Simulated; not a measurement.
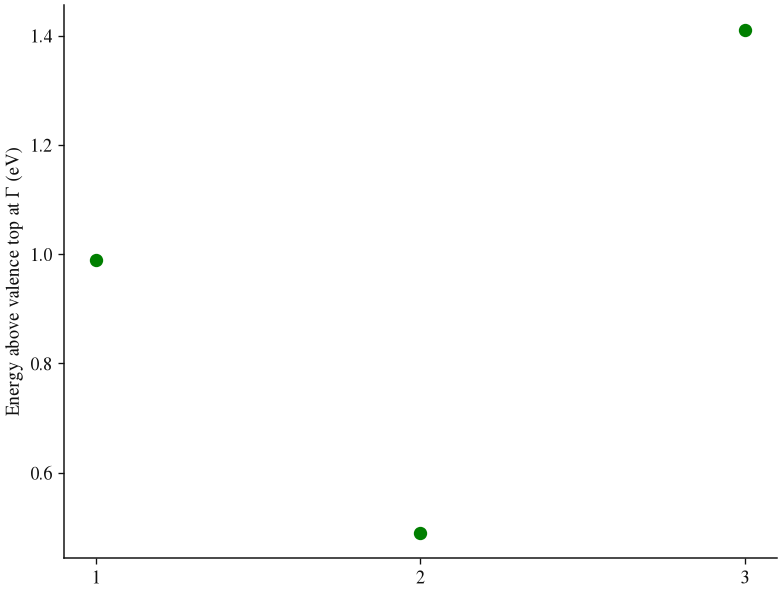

Lowest conduction level at Γ, counted from the valence-band top at Γ, by several methods on one cell of wurtzite CdSe, space group P6_3mc, 4 atoms in the cell, relaxed with r2SCAN; a = 4.341 Å, c = 7.077 Å (hexagonal axes). All runs are with spin-orbit coupling and carry no moments.

Which column is which method? They are HSE06, r2SCAN and PBE.

1 is r2SCAN; 2 is PBE; 3 is HSE06.

| method | program | Γ (eV) |
| --- | --- | --- |
| PBE | unnamed code | 0.49 |
| r2SCAN | unnamed code | 0.99 |
| HSE06 | unnamed code | 1.41 |

Settings. PBE: built-in PAW set, 12×12×4 k mesh, 420 eV cutoff, Fermi-Dirac smearing of 0.02 eV. r2SCAN: built-in PAW set, 12×12×4 k mesh, 500 eV cutoff, Fermi-Dirac smearing of 0.02 eV. HSE06: built-in PAW set, 6×6×2 k mesh, 420 eV cutoff, fixed occupations.

LDA, GGA and most meta-GGA functionals understate gaps. r2SCAN and HSE06: the PAW data sets were made with another functional. HSE06: the k mesh is coarse, so the values aren't converged, least of all with exact exchange.

Timing: 3 timed runs behind this (inputs of 4 atoms) needed 16 s to 4.4 min of wall time each, on 2 to 4 threads of AMD EPYC 7R13 (Zen 3) or Arm Neoverse V2, plus one NVIDIA H100 GPU for one of the runs. The hosts were shared with other jobs. The program was a development build.
